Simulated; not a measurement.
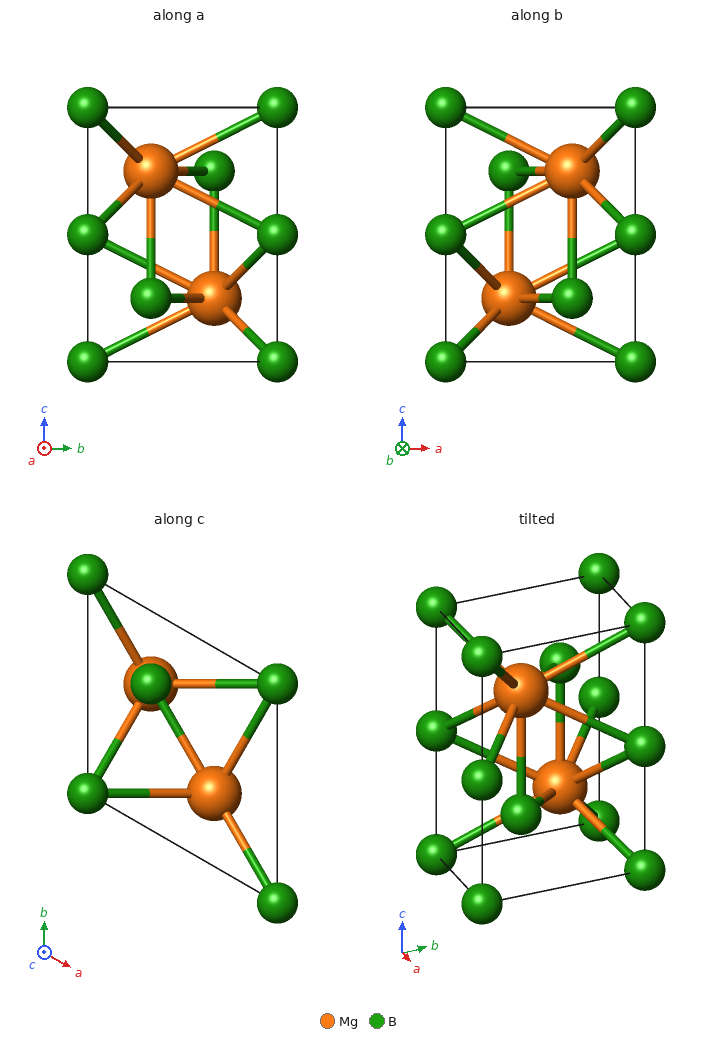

Crystal structure, ball-and-stick style, seen along the a axis, along the b axis, along the c axis and slightly off an axis. Lines trace the edges of the conventional unit cell.

Lattice parameters: a = 3.959 Å, b = 3.959 Å, c = 4.595 Å, α = 90.00°, β = 90.00°, γ = 120.00°.

**Reconstruct the structure as a table of Wyckoff sites.**

Space group P6_3/mmc (No. 194).
| atom | site | x | y | z |
| --- | --- | --- | --- | --- |
| Mg | 2c | 0.3333 | 0.6667 | 0.2500 |
| B | 2a | 0.0000 | 0.0000 | 0.0000 |
| B | 2d | 0.3333 | 0.6667 | 0.7500 |

The initial geometry was a structure type filled with these elements by a generator (whether the compound takes this form wasn't checked). This is the structure after a relaxation with DFT PBE, scalar-relativistic, plane waves, PAW.

Run time: the PBE cell relaxation behind this (6 atoms in its input) needed 28 s on one thread of Intel Xeon Platinum 8559C (Emerald Rapids), with a peak memory of 0.52 GiB. The host was shared, and the program was a development build.
